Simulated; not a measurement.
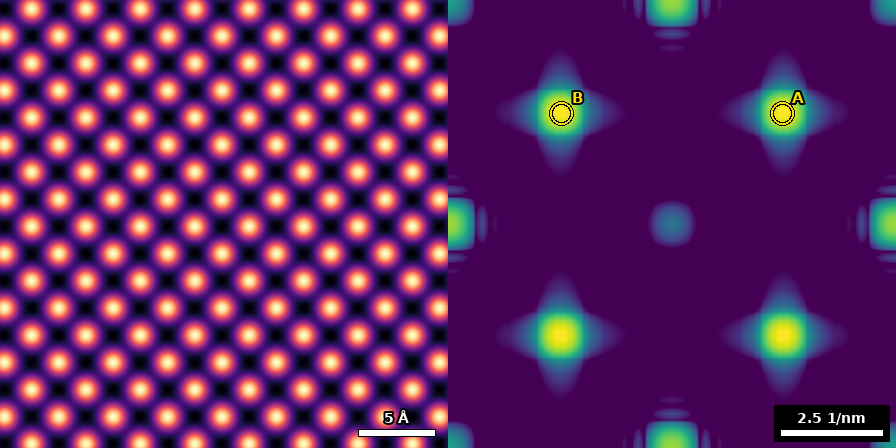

HAADF-like image of a crystal. Simulated incoherent Z contrast: every atom adds Z^1.8 spread by a probe of 1.25 Å full width; channelling and multiple scattering are left out. The probe carries 25 % of its weight in a tail 2.5 times as wide. The display is stretched by a gamma of 0.65; percentages refer to the linear signal.

The right panel is the modulus of the image's Fourier transform on a logarithmic scale.

### Which lattice spacings do the marked spots stand for, and what angle do A and B enclose?

A: 2.6 Å, B: 2.6 Å; A and B enclose about 90°.

The crystal is Ba (Fd-3m, No. 227) along [001]; the spots are (-2 2 0) and (-2 -2 0). Structure: the input geometry of a calculation; the starting structure was generated, so it need not be a known form of this composition.

The run behind this (2 atoms in its input) took 1.6 s of wall time on 2 threads of Intel Xeon 6975P-C (Granite Rapids). The host was shared with other jobs. The program was a development build.
